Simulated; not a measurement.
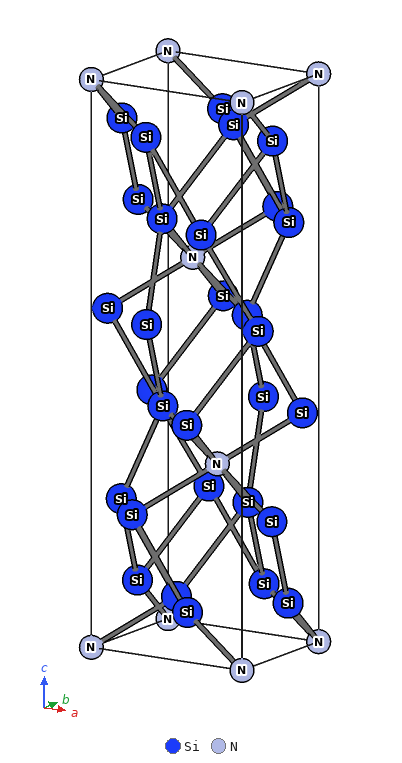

Structure drawing (ball-and-stick), viewed slightly off an axis. The conventional unit cell is drawn as a box. Cell: a = 5.01 Å, b = 5.01 Å, c = 12.42 Å, α = 90.00°, β = 90.00°, γ = 120.00°.

The structure was taken from a structure type filled with these elements by a generator (whether the compound takes this form wasn't checked). Earlier steps of the study, as a rule a relaxation of our own, may have changed the cell and positions, so they can lie some per cent off the listed ones. It was run through an electronic-structure code as a DFT input.

Q: State composition, symmetry and coordination.

A: Formula: Si₆N. Its lattice is rhombohedral (trigonal R), its space group R-3 (No. 148). Cell content 18 Si, 3 N; Z = 3. Neighbours within bonding distance: Si 4 and N 6.

Results below were computed with DFT PBE, scalar-relativistic, plane waves, PAW; the settings were plane waves up to 420 eV, k-points about 0.13 Å⁻¹ apart, Gaussian smearing of 0.1 eV, no spin polarisation.

Q: How large a gap does the method give, if there is one?

A: No gap: in this calculation bands cross the Fermi level.

Q: Predict the Bader charges.

A: Si +0.31 e; N -1.87 e.

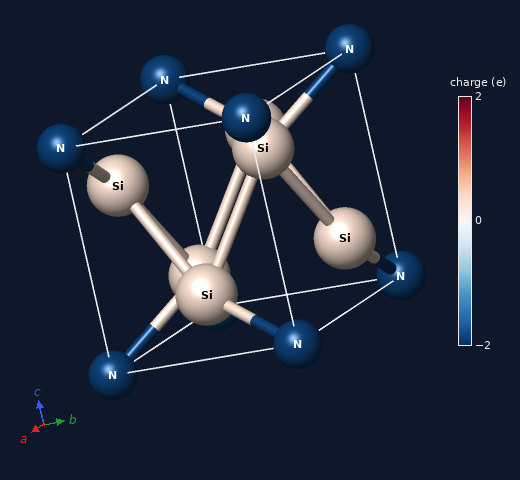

The atoms coloured by those charges. The run's cell of 7 atoms is drawn in a reduced setting, so axes and origin can differ from the first picture.

Q: Is the structure in equilibrium?

A: Yes. All forces vanish to within 0.01 eV/Å. The pressure is 0.0 GPa, close to zero.

Timing: the PBE single point behind this (7 atoms in its input) took 8.4 min of wall time on one thread of Intel Xeon at 2.5 GHz (Skylake/Cascade Lake), with a peak memory of 1.2 GiB. Launch command: `dft run input.yaml --threads 1 --pin off --max-ram 2560MiB --backend cpu --events-out ev --progress --plain --runs-dir out`. The host was shared, so the time is rough. The program was a development build.
